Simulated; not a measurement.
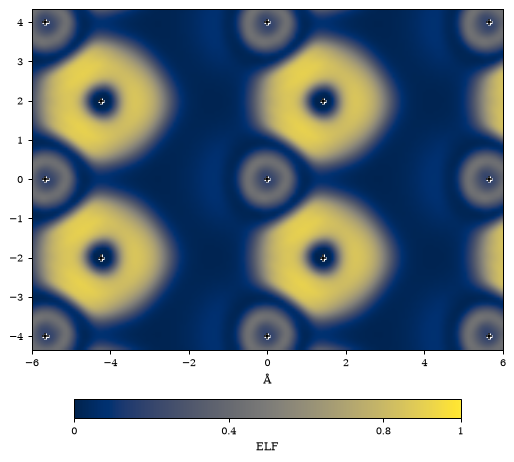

The ELF on a plane through atoms (crosses mark nuclei in the plane).

Level of theory: DFT, PBEsol, plane waves, PAW.

Candidates:
A. AlIn₂N₃, a = 3.38 Å, b = 3.38 Å, c = 8.36 Å, α = 90.00°, β = 90.00°, γ = 120.00°. Space group P3m1; a cell that goes back to a database of computed crystals (as listed there, or changed since), not necessarily the ambient phase; started from the MnCd2Te3-156 prototype, which need not be the ambient phase.
B. MgS, a = 5.65 Å, b = 5.65 Å, c = 5.65 Å, α = 90.00°, β = 90.00°, γ = 90.00°. Space group F-43m; started from the zincblende prototype, which need not be the ambient phase.

**Which candidate gave the map?**

Candidate B: MgS on the (011) plane of the conventional cell, which holds Mg and S. Mg–S (2.45 Å): the ELF peaks at about 0.90 in the valence shell of S, 0.9 Å from its nucleus, and falls to about 0.05 next to Mg: a largely ionic contact.

Of two timed runs behind this (PBEsol relaxation; inputs of 2 to 6 atoms), the shorter took 4.4 s of wall time and the longer 30 s, on 2 threads of Arm Neoverse N1 or Intel Xeon Platinum 8488C (Sapphire Rapids). The hosts were shared, so the times are rough. The program was a development build.
